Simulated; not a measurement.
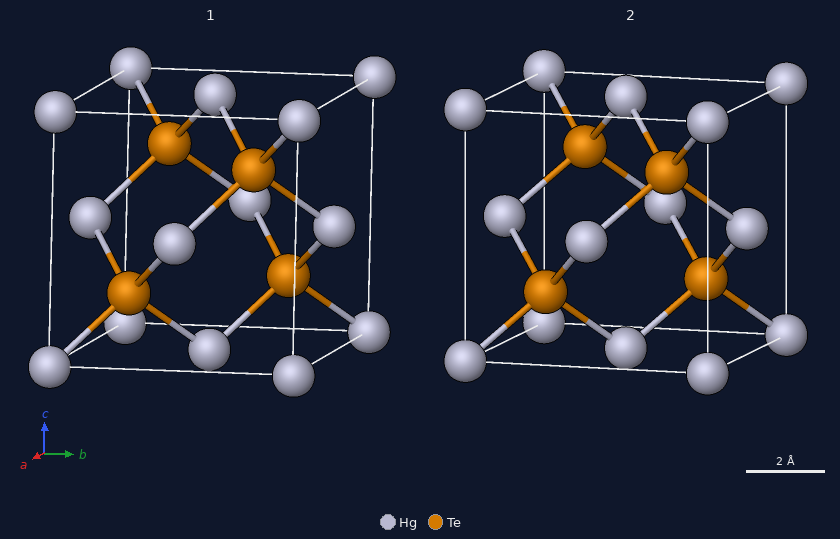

Two geometries of crystalline HgTe (built on the zincblende type) at its r2SCAN-relaxed geometry: one is the relaxed structure, the other was perturbed away from it. A ball-and-stick model of the conventional cell (4 times the calculation's cell), seen slightly off an axis. Lengths and directions refer to the drawn axes.

Level of theory: DFT, r2SCAN, plane waves, PAW. Settings: plane-wave cutoff 500 eV; k-point mesh 6 × 6 × 6; occupations fermi dirac; smearing width 0.02 eV; no spin polarisation.

### Which one is perturbed?

Structure 1 is the perturbed one. The cell is strained by −2.3 % along [1 −1 1] and +3.0 % across it (volume +3.6 %). The atoms and the free axis were relaxed with r2SCAN under that strain, and this is a single point on that geometry. Some distances before and after: Hg–Te 2.848 → 2.858 to 2.894 Å. The space group (tolerance 0.01 Å) goes from F-43m (No. 216) to R3m (No. 160). The energy rises by 13.7 meV per atom. Pressure: 0.0 GPa before, −1.3 GPa after. The principal stresses (compression positive) are 0.0 GPa along [1 −1 1] and −2.0 GPa across it. The forces stay under 0.01 eV/Å.

Time and hardware: of two timed runs behind this (r2SCAN single point; inputs of 2 atoms), the shorter took 2.7 s of wall time and the longer 4.8 s, on 2 threads of AMD EPYC 7R13 (Zen 3). Launch command: `dft run input.yaml --threads 2 --pin off --max-ram 20275MiB --backend cpu --events-out ev --progress --plain --runs-dir out`. The hosts were shared with other jobs. The program was a development build.
